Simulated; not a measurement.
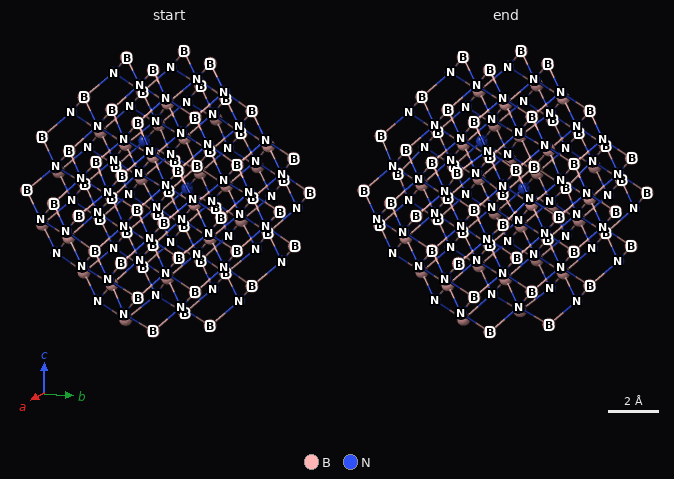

The structure of a defect cell of composition B33N31 (cell charge +1) before (left) and after (right) a relaxation, at one scale.

A ball-and-stick model of the atoms within 5.8 Å of the atom that moves most (axes of the cell of the calculation, reduced to other axes (origin shifted)), seen slightly off an axis. Lengths and directions refer to the drawn axes.

The calculation used DFT, PBEsol, PAW, plane waves. Settings: plane-wave cutoff 420 eV; k-point mesh 1 × 1 × 1; mesh shifted by (0.25, 0.25, 0.25); collinear spin; atoms relaxed in a fixed cell; force threshold 0.03 eV/Å; at most 80 steps.

Describe what moved and what it gained.

Answer. The largest move is that of a B atom, 0.17 Å along [2 −3 −3]. Largest moves by element: B 0.17 Å, N 0.06 Å. The lattice vectors keep their values. Some distances before and after: B–B 1.537 → 1.706 Å, B–B 1.615 → 1.730 Å, B–N 1.611 → 1.533 Å, B–N 1.630 → 1.553 Å. Bond angles that change, for instance: B–N–B 112.0° → 104.2°, B–B–N 111.5° → 104.8°, N–B–N 108.2° → 114.2°. After 4 geometry steps the energy has fallen by 2.743 eV per cell of the calculation. The largest force component goes from 3.6 to 0.011 eV/Å.

Limits of the set-up: the periodic images lie only 7.2 Å apart, so the values are limited by the cell's size; the cell is charged, on a uniform background, and energies carry no finite-size correction.

Cost: the PBEsol relaxation behind this (64 atoms in its input) needed 26 s on 7 threads of Arm Neoverse V2. Launch command: `dft run in.yaml --threads 7 --pin off --max-ram 13300MiB --runs-dir r --events-out ev --progress --plain`. The host was shared, and the program was a development build.
